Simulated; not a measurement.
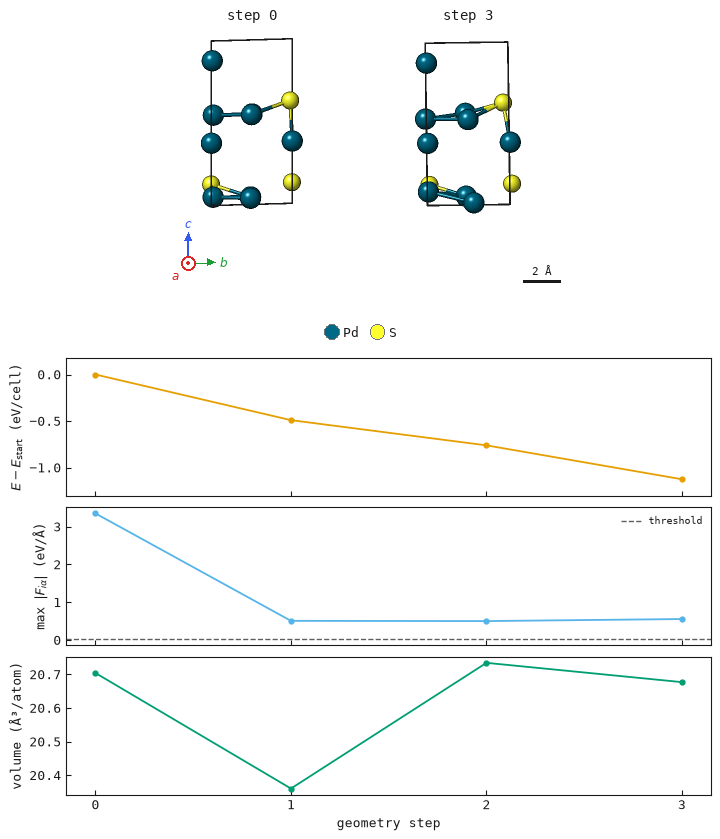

First and last geometry of a relaxation of a crystal of Pd₄S (a generated structure, set up in P1) (coarse preliminary run), with the history of the run. A ball-and-stick model of the cell of the calculation, seen along the a axis.

The calculation used DFT PBE, scalar-relativistic, plane waves, PAW. (plane-wave cutoff 420 eV; k-point mesh 6 × 6 × 4; occupations gaussian; smearing width 0.2 eV; no spin polarisation; cell and atoms relaxed; force threshold 0.025 eV/Å; at most 60 steps)

Q: Did the run converge, and what did it change?

A: The run was cut off at its time limit before it had confirmed the relaxation, so the last structure need not be the relaxed one. The atom that moves furthest relative to the cell is a Pd atom (0.42 Å along [2 3 −1]). Largest moves by element: Pd 0.42 Å, S 0.37 Å. The volume changes by −0.1 %, with a 5.208 → 5.151 Å (−1.1 %), b 5.147 → 5.212 Å (+1.3 %), c 8.996 → 8.880 Å (−1.3 %), α 88.5° → 89.8°, γ 120.8° → 119.8°. Near-neighbour distances that change, for instance: Pd–Pd 2.345 → 2.727 Å, Pd–S 2.698 → 3.063 Å, Pd–S 2.763 → 3.042 Å, Pd–S 2.829 → 3.089 Å. Among the angles between lasting bonds that change: Pd–Pd–Pd 176.7° → 155.9°, Pd–Pd–Pd 119.4° → 99.6°, Pd–Pd–Pd 117.3° → 103.0°. The space group stays P1 (No. 1). The energy falls by 1.125 eV per cell of the calculation in 3 geometry steps. The largest force component goes from 3.3 to 0.56 eV/Å. Pressure: 0.94 GPa at the start and −1.11 GPa at the end. The run took 9.5 min on 1 thread of Intel(R) Xeon(R) Processor @ 2.70GHz, with other jobs on the host, peak memory 1.2 GiB.

| step | E − E(0), meV/atom | largest force component, eV/Å | pressure, GPa | volume, Å³/atom |
| --- | --- | --- | --- | --- |
| 0 | 0.00 | 3.3497 | 0.94 | 20.704 |
| 1 | -49.03 | 0.5088 | 1.47 | 20.361 |
| 2 | -76.08 | 0.5027 | -1.02 | 20.734 |
| 3 | -112.51 | 0.5568 | -1.11 | 20.677 |
